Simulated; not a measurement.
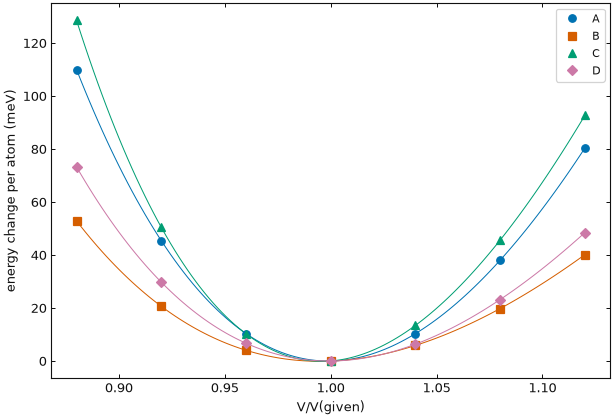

The picture above shows the energy change per atom against V/V(given), with one curve for each element, for As, Co, Ge and Zr (all in space group P6_3/mmc (No. 194)). The labels are replaced by letters.

Calculation: plane-wave DFT, scalar-relativistic PAW made under PBE with cores redone for the functional, no dispersion; the given relaxed cell is scaled uniformly, energy at zero smearing counts from the unscaled cell, pressure at the given Fermi-Dirac smearing is positive in compression. Level: BLYP, no spin polarisation.

- wave cutoff: 420 eV
- smearing width: 0.1 eV

> Which letter stands for which compound?

A: Zr; B: Ge; C: Co; D: As.

Caveats: held non-magnetic: a magnetic state may lie lower (Co).

Cost: 28 timed runs behind this (BLYP equation of state; inputs of 4 atoms) needed 1.6 to 8.2 s of wall time each (median 4.9 s), on 2 threads of Arm Neoverse V1 (where recorded). Some hosts were shared with other jobs. The program was a development build.
